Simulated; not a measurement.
Consider LiTaS2.

```yaml
crystal:
  lattice:
    - [3.36957, 0.00000, 0.00000]
    - [-1.68479, 2.91814, 0.00000]
    - [0.00000, 0.00000, 6.49774]
  atoms:
    - { symbol: Li, position: [0.00000, 0.00000, 0.00000] }
    - { symbol: Ta, position: [0.00000, 0.00000, 0.50000] }
    - { symbol: S, position: [0.33333, 0.66667, 0.74472] }
    - { symbol: S, position: [0.66667, 0.33333, 0.25528] }
```

Space group P-3m1; a structure generated by program, which may or may not match a known phase.

Theory: DFT PBE, scalar-relativistic, plane waves, PAW.

Question: Predict the valence pseudo-density and electron localisation function between the atoms.

Answer: Ta–S (2.51 Å): ρ at the midpoint is about 0.46 e/Å³; the ELF peaks at about 0.85 in the valence shell of S, 0.8 Å from its nucleus, and is about 0.35 at the midpoint.
Li–S (2.56 Å): the density is about 0.23 e/Å³ at the midpoint; the ELF peaks at about 0.90 in the valence shell of S, 0.9 Å from its nucleus, and is about 0.75 at the midpoint.

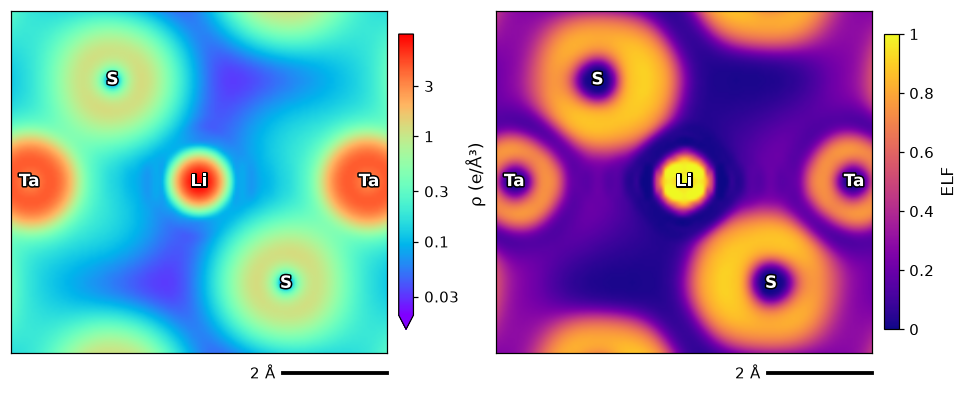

Computed valence pseudo-density and electron localisation function on the (110) plane of the conventional cell, in this order. 

Core electrons are frozen (PAW), and the valence fields are smoothed inside the atomic spheres.

Timing: the PBE cell relaxation behind this (4 atoms in its input) took 92 s on one thread of Arm Neoverse V2, with a peak memory of 0.49 GiB. Command: `dft run input.yaml --threads 1 --pin off --max-ram 2048MiB --backend cpu --events-out ev --progress --plain --runs-dir out`. The host was shared, so the time is rough. The program was a development build.
